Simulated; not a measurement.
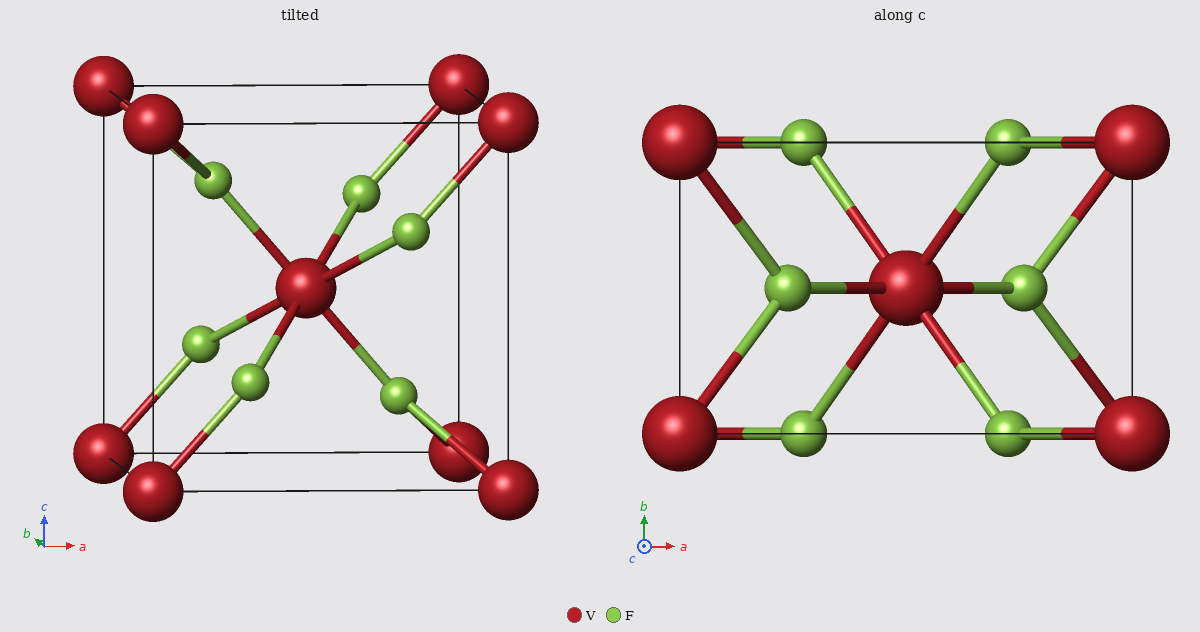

The figure gives a ball-and-stick picture of the atoms, viewed slightly off an axis and along the c axis. The conventional unit cell is drawn as a box. Cell: a = 4.85 Å, b = 3.12 Å, c = 4.97 Å, α = 90.00°, β = 91.79°, γ = 90.00°.

The model is a generated cell, made by putting these elements into a known structure type (the compound may or may not exist in this form); its atoms and cell weren't optimised. It was run through an electronic-structure code as a DFT input.

State composition, symmetry and coordination.

Answer. Formula: VF₂. Space group P2/m (No. 10), lattice primitive monoclinic. The cell comprises 2 formula units: 2 V, 4 F. V is linked to six F in a distorted octahedral arrangement at about 2.0 to 2.2 Å. F bonds to three V at about 2.0 to 2.2 Å. Some metal-metal contacts may not be counted. The bonds build a three-dimensional framework.

Setup: DFT, PAW plane waves, r2SCAN; cutoff 500 eV, k-points about 0.34 Å⁻¹ apart, Methfessel-Paxton smearing of 0.015 eV, collinear spins.

Which atoms carry magnetic moments in this run, and how do they order?

Answer. The state reached is antiferromagnetic. Sizes: V 2.2 μB; net moment 0.0 μB in the run's cell of 12 atoms.

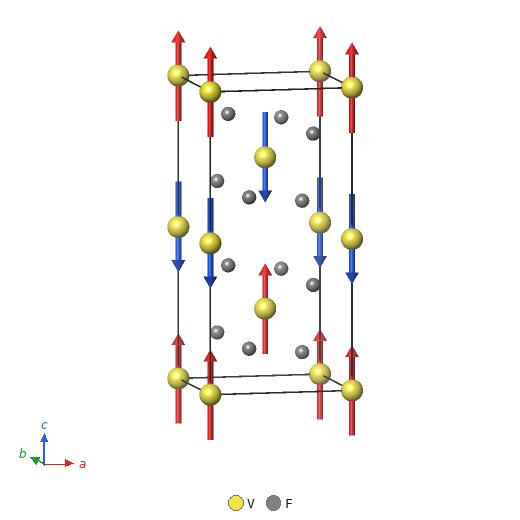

Site moments above 0.25 μB as arrows, small induced ones on non-metal atoms left out (red along the largest or up, blue against, purple across). The run's cell of 12 atoms is drawn, so axes and origin can differ from the first picture.

What is the band gap, if any?

Answer. A semiconductor at this level, with a gap of 1.61 eV on the k-mesh.

How are the electrons shared out in a Bader analysis?

Answer. V +1.61 e; F -0.81 e.

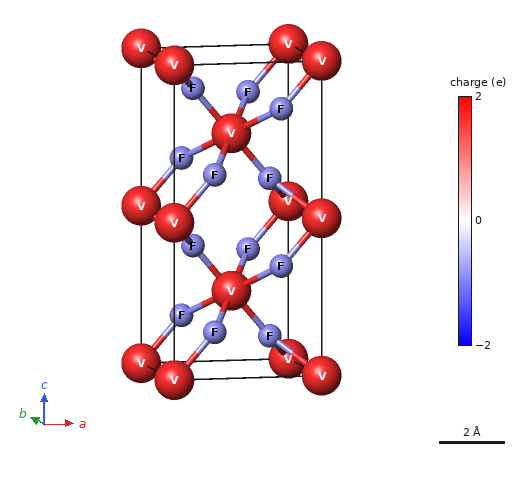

The atoms coloured by those charges. The run's cell of 12 atoms is drawn, so axes and origin can differ from the first picture.

Is the structure in equilibrium?

Answer. No. The largest force is 2.02 eV/Å, on F. The pressure is 0.4 GPa. The stress isn't hydrostatic: its largest component is 3.8 GPa in size.

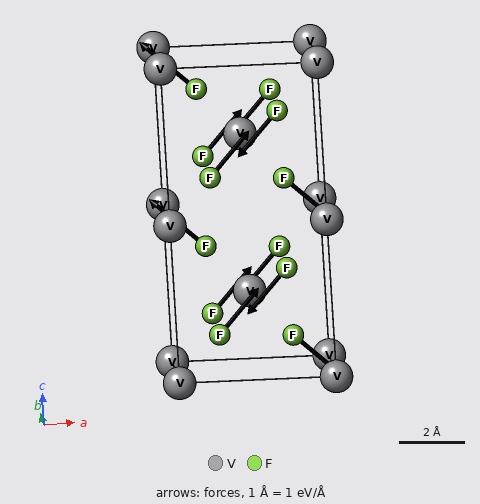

The forces as arrows. The run's cell of 12 atoms is drawn, so axes and origin can differ from the first picture.

Cost: the run behind this (12 atoms in its input) took 1.8 min of wall time on 2 threads (processor not recorded). The program was a development build.
